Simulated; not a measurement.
# LaAs: band-structure calculation

The run: band-structure calculation of LaAs (F-43m, 2 atoms in the cell). Method and program: DFT, r2SCAN, plane waves, PAW, no spin polarisation.

The structure was built on a prototype by a generator. The geometry comes from this level: r2SCAN. Figures and captions count atoms from 1; the log counts them from 0 in places.

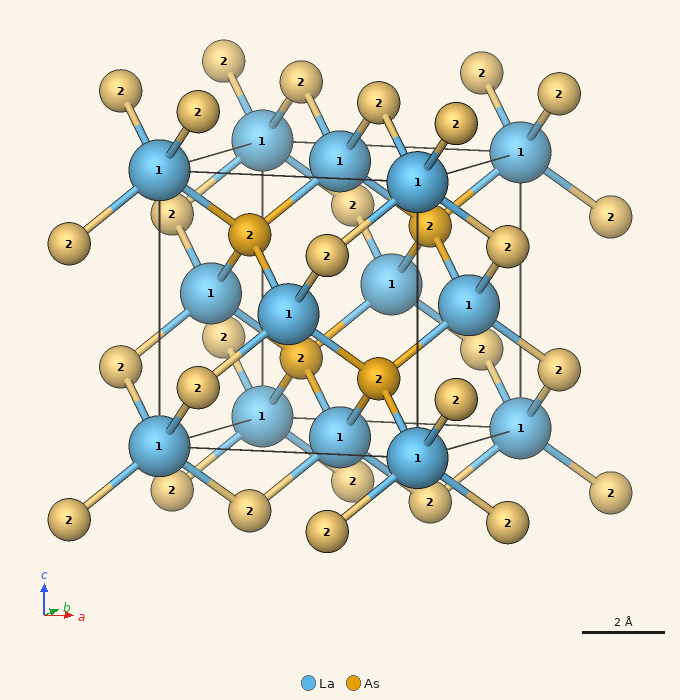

**Figure 1.** The input geometry (ball-and-stick view of the cell 4 times as large as that of the calculation, set on its symmetry axes, seen slightly off an axis; neighbours outside the cell are drawn fainter; atoms are numbered from 1 in the order of the input). Near neighbours in the crystal (not all of them lie inside the picture): La has 4 As at 2.94 Å; As has 4 La at 2.94 Å.

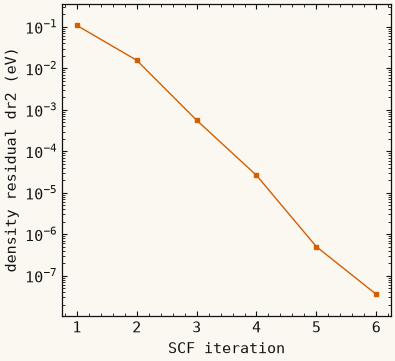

**Figure 2.** Convergence of the self-consistent field: density residual dr2 against the SCF iteration. The residual falls at every step.

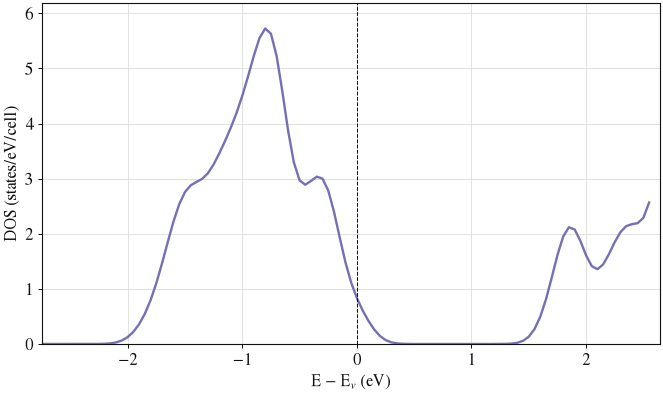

**Figure 3.** Density of states (the curve is built from the levels of the k mesh with Gaussians 0.3 eV wide, which also blur the band edges), with energies from the valence-band top. There is a gap of 1.71 eV on the k-point mesh. Small ripples come from the finite k-point mesh.

These pictures come from the run below.

### Input
```yaml
crystal:
  lattice:
    - [0.0, 3.4001315604, 3.4001315604]
    - [3.4001315604, 0.0, 3.4001315604]
    - [3.4001315604, 3.4001315604, 0.0]
  atoms:
    - { symbol: La, position: [0.0, 0.0, 0.0] }
    - { symbol: As, position: [0.25, 0.25, 0.25] }
kpoints:
  mp_grid: { grid: [6, 6, 6] }
  band_path:
    path:
      - [0.0, 0.0, 0.0]
      - [-0.5, -0.5, 0.0]
      - [-0.375, -0.375, 0.25]
      - [-0.375, 0.0, 0.375]
      - [0.0, 0.0, 0.5]
      - [-0.5, -0.25, 0.25]
      - [0.25, -0.5, -0.25]
    npoints: 1
hamiltonian:
  xc: r2scan
scf:
  occupations: { method: fixed }
  n_extra_bands: 4
output:
  forces: true
  stress: true
  eigenvalues: true
```

Command:
```bash
dft run input.yaml --threads 2 --pin off --max-ram 2211MiB --backend cpu --events-out ev --progress --plain --runs-dir out
```

### Output
```
scf.n_extra_bands = 4 over 13 filled bands (N_el = 26.0): the run solves 17 bands
Engine: dft, aarch64-unknown-linux-gnu
Pseudopotentials: kind: paw
Pseudopotential: La, paw, valence charge 11, recommended cutoff 500 eV (meta_gga), La.paw
Pseudopotential: As, paw, valence charge 15, recommended cutoff 500 eV (meta_gga), As.paw
Functional definition: r2SCAN
  parameter k0 = 0.174
  parameter k1 = 0.065
  parameter a1 = 4.9479
  exchange = r2scan_x(k0 = k0, k1 = k1, a1 = a1)
  correlation = r2scan_c
Crystal: 2 atoms, lattice volume = 78.617 Å³
Basis set: ecut = 500 eV, 1989 PW (Γ), exchange–correlation on 144×144×144 points (64 copies of the dense FFT grid, shifted against one another)
Bands: 17, of which v1, the nominal top of the filled ones, is band 13 counted from 1 (12 counted from 0)
Symmetry: 24 space group operations
Space group: F-43m (ITA 216), of the structure as read, at distance tolerance 4.3e-5 Å
k-points: 16 of 216 (time reversal used)
Non-local potential: La, projectors of the file, l = 0: 3, l = 1: 2, l = 2: 2, l = 3: 3
Non-local potential: As, projectors of the file, l = 0: 2, l = 1: 2, l = 2: 3, l = 3: 1
PAW form: soft (Blöchl's): semilocal exchange-correlation on the pseudo side does not see the compensation charge
PAW frozen core: La, regenerated for the run's functional (the file was generated under x = pbe(κ = 0.804, μ = 0.2195149727645171), c = pbe(β = 0.06672455060314922))
PAW frozen core: As, regenerated for the run's functional (the file was generated under x = pbe(κ = 0.804, μ = 0.2195149727645171), c = pbe(β = 0.06672455060314922))
PAW one-centre angular grid: La, 974 points (default); XC on 160 Gauss nodes
PAW one-centre angular grid: As, 590 points (default); XC on 160 Gauss nodes
Initial density: superposition of atomic densities (neutral atoms: chi_scale 0, normalization atom), corrected by the library's trained network
Initial wavefunctions: pseudopotential atomic-orbital guess
Functional: x = r2scan, c = r2scan; τ floored in thin density (d = 2e-4 eV/Å³)
SCF iter   1: F=—  HF=-11131.909563 eV  |F-HF|=—  |Δ(HF+E_count)|=         —  Δρ=8.18e-3  dr2=1.09e-1  dr2_τ=8.00e-3  ethr=1.77e-3  ⟨swp⟩=3.6  Hψ=1058  notcnv=0  defer=15
preconditioner: auto → none  [insulator: Δε(μ)=1.850 eV  Ē_g=6.050 eV  n_scr=14 (ndim 8)  ℏωp=11.8 eV  f_vac=0.060  ε∞_Penn≈4.8]
SCF iter   2: F=—  HF=-11131.912708 eV  |F-HF|=—  |Δ(HF+E_count)|=   3.15e-3  Δρ=3.24e-3  dr2=1.57e-2  dr2_τ=1.77e-3  ethr=4.17e-4  ⟨swp⟩=4.4  Hψ=795  notcnv=0  defer=26
SCF iter   3: F=—  HF=-11131.907869 eV  |F-HF|=—  |Δ(HF+E_count)|=   4.84e-3  Δρ=1.21e-3  dr2=5.64e-4  dr2_τ=3.80e-5  ethr=6.04e-5  ⟨swp⟩=4.2  Hψ=603  notcnv=0  defer=28
SCF iter   4: F=—  HF=-11131.908104 eV  |F-HF|=—  |Δ(HF+E_count)|=   2.35e-4  Δρ=2.73e-4  dr2=2.63e-5  dr2_τ=2.73e-6  ethr=2.17e-6  ⟨swp⟩=2.9  Hψ=438  notcnv=0  defer=29
SCF iter   5: F=—  HF=-11131.908129 eV  |F-HF|=—  |Δ(HF+E_count)|=   2.49e-5  Δρ=3.09e-5  dr2=5.01e-7  dr2_τ=2.76e-8  ethr=1.01e-7  ⟨swp⟩=2.1  Hψ=357  notcnv=0  defer=14
SCF iter   6: F=-11131.908130 eV  HF=-11131.908130 eV  |F-HF|=1.25e-8  |Δ(HF+E_count)|=   6.20e-7  Δρ=8.58e-6  dr2=3.55e-8  dr2_τ=2.31e-9  ethr=3.85e-10  ⟨swp⟩=8.0  Hψ=1585  notcnv=0
SCF 1 converged in 6 iterations: F = -11131.908130 eV  dr2 = 3.55e-8
  greatest PAW one-centre occupation: 0.999 electrons in one spin orbital (limit 2), on the As atom at site 1 (counted from 0), in its partial waves of l = 2
NSCF: frozen V_eff on 7 k-points
SCF converged after 6 iterations
Free energy (F): -11131.908130 eV
Harris-Foulkes:  -11131.908130 eV  (|F-HF|=1.25e-8)
Internal energy: -11131.908130 eV  (E = F + TS)
E sigma→0 (E₀):  -11131.908130 eV
Fermi energy:    6.000020 eV
--- Per-component energies (eV) ---
  E_band       = -371.326499
  E_kinetic    = 294.345856
  E_local      = -2779.699074  (includes V_loc(G=0)·N_el)
  E_nonlocal   = -576.322398
  E_hartree    = 1382.487524
  E_xc         = -206.349704
  E_vxc        = -244.599180  (∫ρ·V_xc dr)
  E_paw        = -7285.221947  (= ΣΔE_a)
  E_vpaw       = 157.362937  (= ΣTr[D̂ρ^β])
  E_aug_tail   = -0.000006  (compensation charges beyond the density's cutoff)
  E_vtau       = 12.613784  (kinetic-family band-sum trace: ∫τ·v_τ [+ j·A + Jᵃ·Aᵃ] dr)
  E_ewald      = -1959.759485
  E_core_change = -1.388895  (= ΣΔE_core)
  E_smearing   = -0.000000  (= −TS)
  E_closure    = 0.000000  (closes the sum)
  Σ components = -11131.908130   (vs F -11131.908130, Δ=0.00e0)
--- Forces (eV/Å), atoms counted from 1 ---
  atom   1  La    -0.00000000     0.00000000    -0.00000000
  atom   2  As    -0.00000000     0.00000000    -0.00000000
  max |Σ_I F_I| component: 7.75e-17 eV/Å
--- Stress (GPa, compression-positive) ---
       -0.000714       0.000000      -0.000000
        0.000000      -0.000714       0.000000
       -0.000000       0.000000      -0.000714
  P = ⅓ Tr σ = -0.0007 GPa (-0.007 kbar)
--- Band table (eV; the first three rows and the last of 16) ---
  k-point 0: bands = ["-27.9647", "-27.9647", "-27.9647", "-27.9569", "-27.9569", "-27.0939", "-10.3188", "-10.3188", "-10.3188", "-3.3336", "4.8091", "4.8091", "4.8091", "7.9645", "9.0767", "9.0767", "9.0767"]
  k-point 1: bands = ["-27.9668", "-27.9646", "-27.9646", "-27.9569", "-27.9569", "-27.0883", "-10.3918", "-10.3271", "-10.3271", "-3.1975", "4.6555", "4.9199", "4.9199", "8.3953", "8.9368", "8.9368", "9.0581"]
  k-point 2: bands = ["-27.9709", "-27.9645", "-27.9645", "-27.9569", "-27.9569", "-27.0772", "-10.5311", "-10.3435", "-10.3435", "-2.9444", "4.6719", "5.1207", "5.1207", "8.7028", "8.8814", "8.8814", "9.0293"]
  k-point 15: bands = ["-27.9757", "-27.9644", "-27.9643", "-27.9570", "-27.9569", "-27.0645", "-10.5914", "-10.4236", "-10.3996", "-2.6495", "4.5261", "5.4497", "6.0000", "7.7096", "8.8384", "8.9999", "9.0833"]
```

### Summary

```tsv
quantity	value
outcome	converged
space group (tolerance 0.01 Å)	F-43m (216)
electrons treated	26
free energy	−11131.9081 eV
Fermi energy	6.000 eV
gap on the k-point mesh	1.71 eV
pressure	0.00 GPa
largest force (length of the vector)	under 0.001 eV/Å
hardware	2 threads of Arm Neoverse V1, 24 GiB of memory available, shared host
wall time	4.3 s (CPU time 8.2 s)
peak memory	0.5 GiB
```
